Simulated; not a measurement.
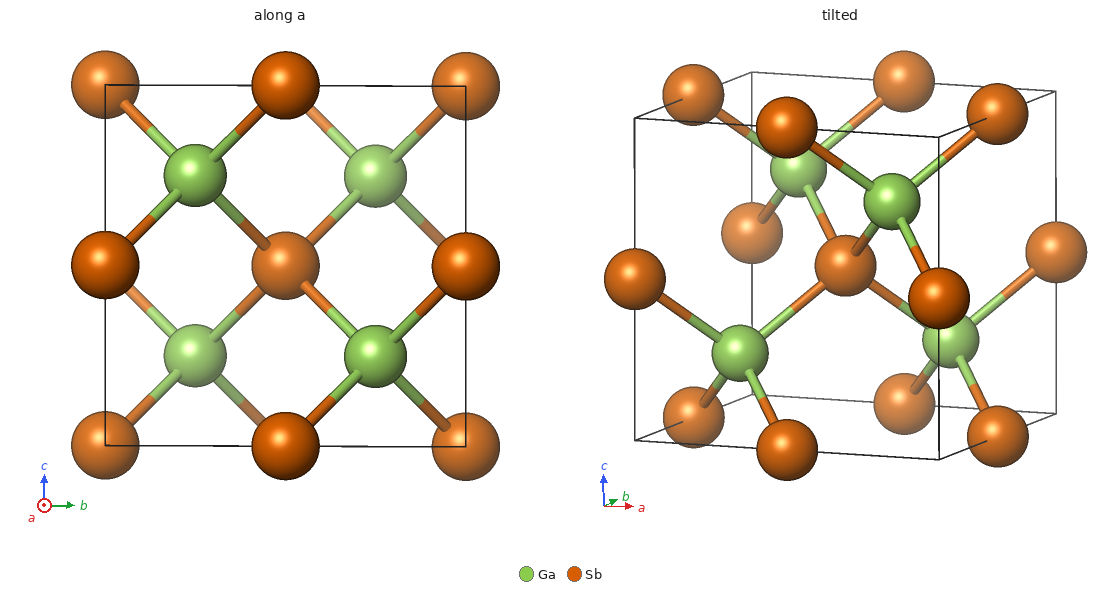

Ball-and-stick drawing of the structure, looking along the a axis and slightly off an axis. The edges of the drawn cell (a repeat of the simulation cell) are marked.

GaSb, a = 6.12 Å, b = 6.12 Å, c = 6.12 Å, α = 90.22°, β = 90.22°, γ = 90.22°.

The numbers come from DFT, r2SCAN, plane waves, PAW, using 500 eV cutoff, k-points about 0.22 Å⁻¹ apart, Fermi-Dirac smearing of 0.02 eV, no spin polarisation.

Is the electronic structure metallic or gapped?

A semiconductor at this level, with a gap of 0.43 eV, direct.

What is the computed pressure?

The computed pressure is 0.3 GPa (compressed: it would expand).

The cell started as a structure type filled with these elements by a generator (whether the compound takes this form wasn't checked). The cell was then strained or its atoms displaced on purpose. It went into a calculation with the program.

Cost: the r2SCAN single point behind this (2 atoms in its input) took 2.7 s of wall time on 4 threads (processor not recorded). Launch command: `dft run input.yaml --threads 4 --pin off --max-ram 3686MiB --backend cpu --events-out ev --progress --plain --runs-dir out`. The program was a development build.
